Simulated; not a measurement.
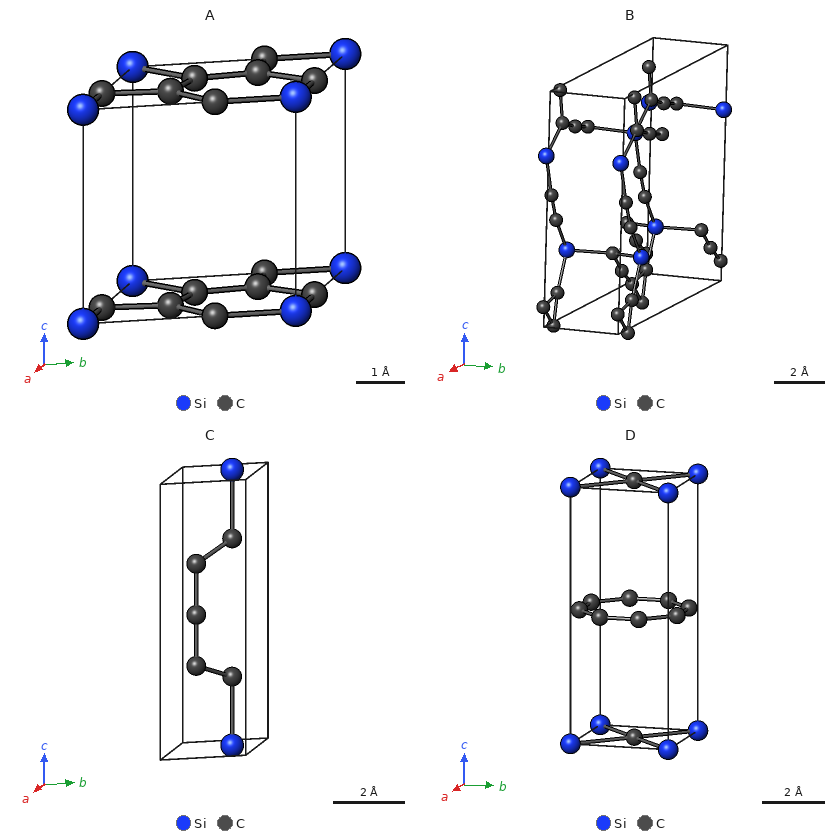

Four structures of SiC$_{5}$, each relaxed to rest (conventional cells in solid outline, small ones repeated, each panel with its own scale). Method: DFT PBE, scalar-relativistic, plane waves, PAW, without spin polarisation.

What are the structures shown?

Answer. A: 6 atoms a cell on a primitive hexagonal lattice, P-62m; B: 24 atoms a cell on a base-centred monoclinic lattice, Cm; C: 6 atoms a cell on a primitive hexagonal lattice, P-6m2; D: 6 atoms a cell on a primitive tetragonal lattice, P4/mmm.

Rank them by energy, lowest first.

Answer. A, then C (+386 meV/atom), B (+424 meV/atom) and D (+804 meV/atom), energies at zero smearing.

Collect the results in a table.

Answer.
| panel | structure | E − E(lowest) (meV/atom) | volume (Å³/atom) | gap (eV) |
| --- | --- | --- | --- | --- |
| A | P-62m | 0 | 14.2 | metal |
| C | P-6m2 | 386 | 7.3 | metal |
| B | Cm | 424 | 13.8 | metal |
| D | P4/mmm | 804 | 15.8 | metal |

Some of these may be structure types tried for this composition rather than known phases, and the most stable form need not be among them. Gaps are taken on the k-mesh, the band path or extra points of each run.

Run times: 4 timed runs behind this (PBE cell relaxation; inputs of 6 to 12 atoms) took 26 s to 10 min of wall time each, on one thread of various Intel Xeon processors. Launch command: `dft run input.yaml --threads 1 --pin off --max-ram 2560MiB --backend cpu --events-out ev --progress --plain --runs-dir out`. The hosts were shared, and the program was a development build.
